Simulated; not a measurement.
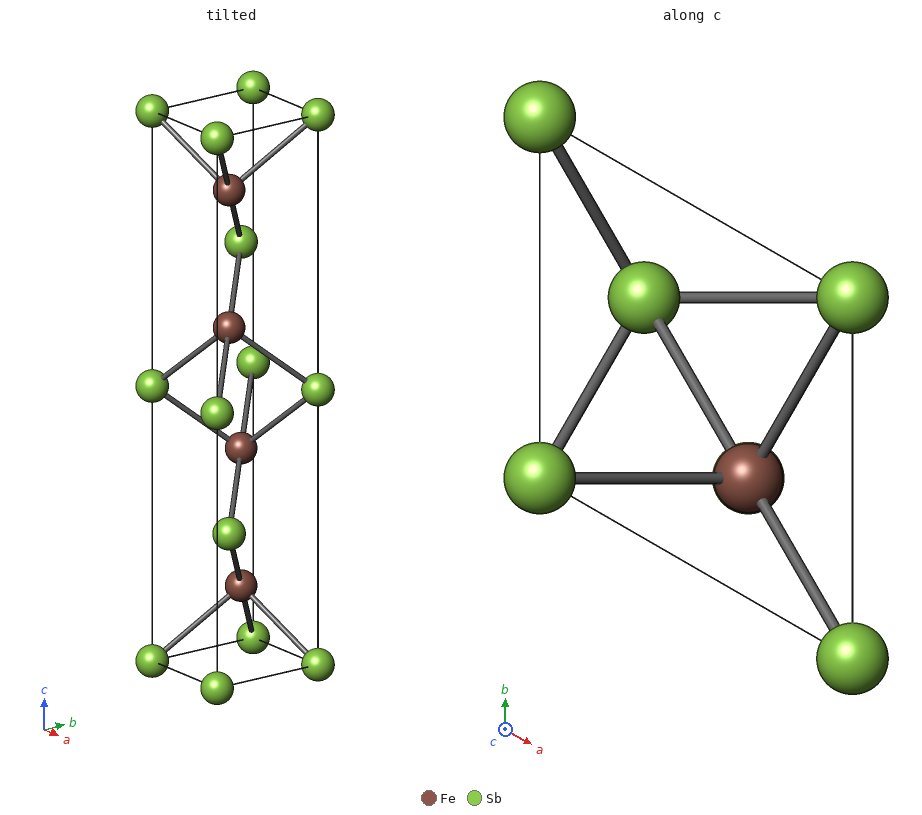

This ball-and-stick model is shown slightly off an axis and along the c axis. Thin lines show the conventional unit cell, with boundary atoms drawn in all their periodic places. Cell: a = 3.80 Å, b = 3.80 Å, c = 12.71 Å, α = 90.00°, β = 90.00°, γ = 120.00°.

Note that this is a generated cell, made by putting these elements into a known structure type (the compound may or may not exist in this form), and that it hasn't been relaxed. It was run through an electronic-structure code as a DFT input.

What structure is drawn here?

The solid is FeSb. The atoms follow space group P6_3/mmc (No. 194); the Bravais lattice is primitive hexagonal. The cell comprises 4 formula units: 4 Fe, 4 Sb. The coordination shell of Fe holds six Sb in an octahedral arrangement at about 2.7 Å. Sb bonds to six Fe at about 2.7 Å. The bonds build a three-dimensional framework.

Run with an electronic-structure code, DFT, PAW plane waves, PBE+U, spin-orbit and these settings: E_cut = 420 eV, 6×6×2 k-mesh, Fermi-Dirac smearing of 0.1 eV, U_eff = 4.93 eV on Fe d, spinor wavefunctions.

Which atoms carry magnetic moments in this run, and how do they order?

The state reached is ferromagnetic. Sizes: Fe 2.8 μB; net moment 11.6 μB in the run's cell of 8 atoms.

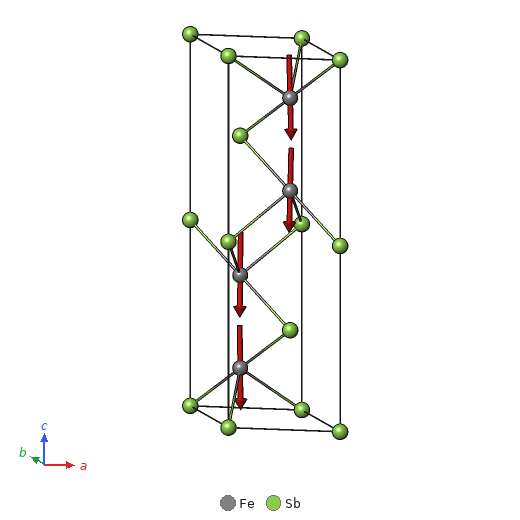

Site moments above 0.25 μB as arrows, small induced ones on non-metal atoms left out (red along the largest or up, blue against, purple across). The run's cell of 8 atoms is drawn.

What does the calculation say: metal or gapped?

No gap: in this calculation bands cross the Fermi level.

What does a Bader analysis give?

Fe +0.33 e; Sb -0.35 to -0.32 e.

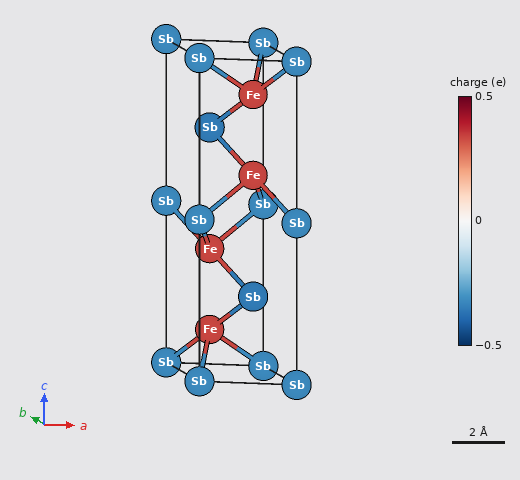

The atoms coloured by those charges. The run's cell of 8 atoms is drawn.

Is this an equilibrium geometry for the method given?

No. The largest force is 0.33 eV/Å. The pressure is 9.1 GPa, so the cell would expand.

Time and hardware: the run behind this (8 atoms in its input) took 3 min on 4 threads (processor not recorded). The program was a development build.
